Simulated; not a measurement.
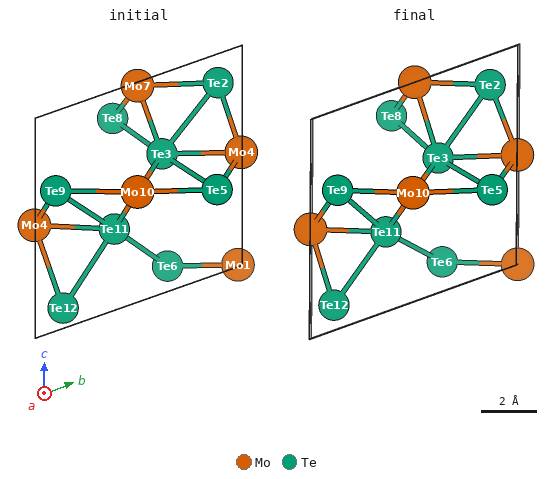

The structure of a crystal of Te2Mo (built on the fluorite type) before (left) and after (right) a relaxation, at one scale.

The picture is a ball-and-stick view of the cell of the calculation, reduced to other axes, seen along the a axis. Lengths and directions refer to the drawn axes.

Case: shaken.

Level of theory: DFT, PBEsol, plane waves, PAW.

Input
```yaml
crystal:
  lattice:
    - [-0.081779479, 3.332395954, 3.285770268]
    - [6.5214446812, -0.0718663261, 6.479847904]
    - [6.5356580923, 6.587312687, -0.0860797371]
  atoms:
    - { symbol: Mo, position: [-0.0016328184, 0.0201780008, -0.00926011] }
    - { symbol: Te, position: [0.2562153587, 0.1166833797, 0.1312116575] }
    - { symbol: Te, position: [0.7238443105, 0.3875321786, 0.3648994203] }
    - { symbol: Mo, position: [0.0222364128, 0.0043567227, 0.4852682238] }
    - { symbol: Te, position: [0.2532624872, 0.1209966823, 0.6157304734] }
    - { symbol: Te, position: [0.7733711843, 0.3607459312, 0.8839015414] }
    - { symbol: Mo, position: [-0.0161557907, 0.5060188955, 0.0157337239] }
    - { symbol: Te, position: [0.279685582, 0.62614249, 0.1249233848] }
    - { symbol: Te, position: [0.7031891308, 0.9012239859, 0.3627684317] }
    - { symbol: Mo, position: [-0.0149584516, 0.5060488993, 0.4989552245] }
    - { symbol: Te, position: [0.272380071, 0.6180956755, 0.6302200139] }
    - { symbol: Te, position: [0.7244302774, 0.8654695593, 0.9071545585] }
kpoints:
  mp_grid: { grid: [6, 6, 6] }
hamiltonian:
  xc: pbesol
scf:
  occupations: { method: fermi_dirac, width: 0.05 }
relax:
  f_tol: 0.01
  cell: {}
  max_steps: 120
```

> What changed between the two?

Over 6 accepted moves (7 points after the start) the energy falls by 0.826 eV per cell of the calculation. The largest force component goes from 1.3 to 0.0018 eV/Å. Pressure: −0.39 GPa at the start and 0.00 GPa at the end. The SCF was repeated once at an unchanged geometry on a basis and grid sized afresh for the cell, which shifted the energy by 1.2 meV per cell of the calculation at most. The atom that moves furthest relative to the cell is Te9 (0.31 Å along [1 1 0]). Largest moves by element: Te 0.31 Å, Mo 0.14 Å. The drawn cell changes as follows: a 4.681 → 4.598 Å (−1.8 %), b 8.087 → 8.102 Å (+0.2 %), c 8.109 → 8.103 Å (−0.1 %), α 70.5° → 69.8°, β 88.8° → 90.0°, γ 87.9° → 90.0°; the volume changes by −2.0 %. Among the contacts that change: Te9–Te11 3.682 → 3.275 Å, Mo4–Te12 3.227 → 2.922 Å, Mo4–Te9 2.644 → 2.916 Å, Te3–Mo7 2.674 → 2.922 Å. The space group (tolerance 0.01 Å) goes from P1 (No. 1) to Pmmn (No. 59). Cost: 4.3 min on 1 × NVIDIA H100 80GB HBM3 with 2 threads of AMD EPYC 7R13 Processor (Zen 3), on a shared host, peak memory 1.5 GiB.
